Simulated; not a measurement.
```xyz
16
Lattice="7.8848 0.0000 0.0000 0.0000 7.8848 0.0000 0.0000 0.0000 6.6689" Properties=species:S:1:pos:R:3 pbc="T T T"
Tl    0.0000    3.9424    0.0000
Tl    3.9424    0.0000    3.3345
Tl    3.9424    0.0000    0.0000
Tl    0.0000    3.9424    3.3345
Hg    0.0000    0.0000    3.3345
Hg    3.9424    3.9424    0.0000
Ge    0.0000    0.0000    0.0000
Ge    3.9424    3.9424    3.3345
Se    1.3857    1.3857    1.5031
Se    5.3281    5.3281    4.8376
Se    5.3281    2.5567    1.8314
Se    1.3857    6.4991    5.1658
Se    2.5567    2.5567    4.8376
Se    6.4991    6.4991    1.5031
Se    2.5567    5.3281    1.8314
Se    6.4991    1.3857    5.1658
```

Space group I-42m; built by placing these elements on a known structure type; not relaxed (largest force 0.5 eV/Å); computed pressure about 2 GPa in this cell.

Computed with DFT, PAW plane waves, PBE.

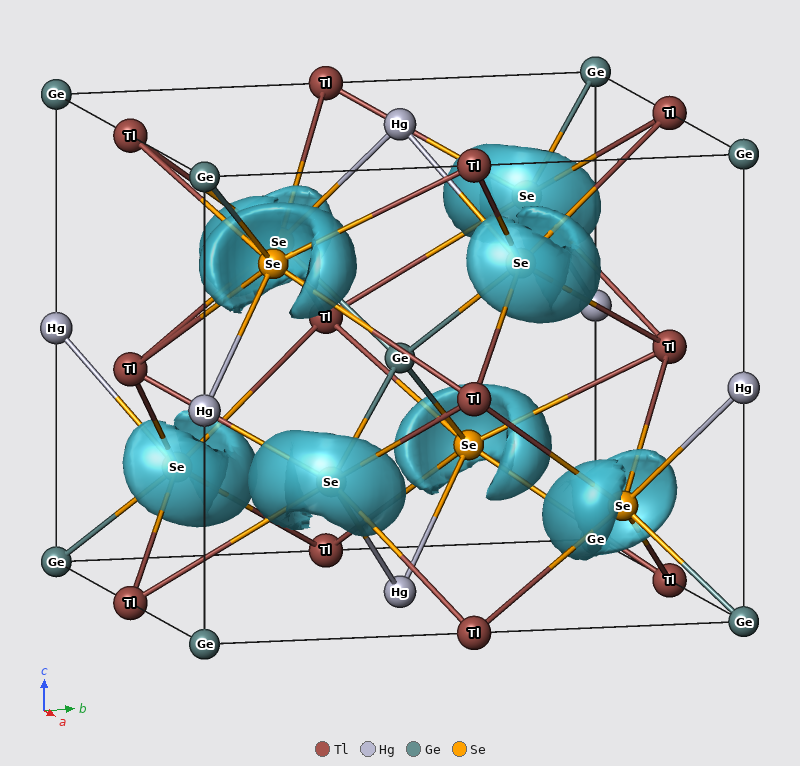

Tl2HgGeSe4. Isosurface of the electron localisation function at 0.8 (cyan), seen slightly off an axis. Core shells and regions of very low density are left out. Sticks mark near contacts.

In a PAW calculation such maps are meaningful between the atoms, not at the nuclei.

Question: Where are the electrons localised?

Answer: The surface consists of eight regions wrapped around Se (the valence shell of each), counted in one cell of 16 atoms. Regions shared between cells count once.

Values along the shortest contacts:
Ge–Se (2.47 Å): the ELF is about 0.70 at the midpoint. Hg–Se (2.68 Å): the ELF is about 0.35 at the midpoint and 0.20 at its lowest between the atoms.

Question: How much charge does the calculation move between the atoms?

Answer: Electrons move from Tl, Hg and Ge towards Se. Bader charges: Tl +0.51, Hg +0.34, Ge +0.87 and Se −0.56 e.

Run time: the run behind this (8 atoms in its input) took 3.1 min on one thread of Arm Neoverse V1, with a peak memory of 0.95 GiB. Command: `dft run input.yaml --threads 1 --pin off --max-ram 2560MiB --backend cpu --events-out ev --progress --plain --runs-dir out`. The host was shared, so the time is rough. The program was a development build.
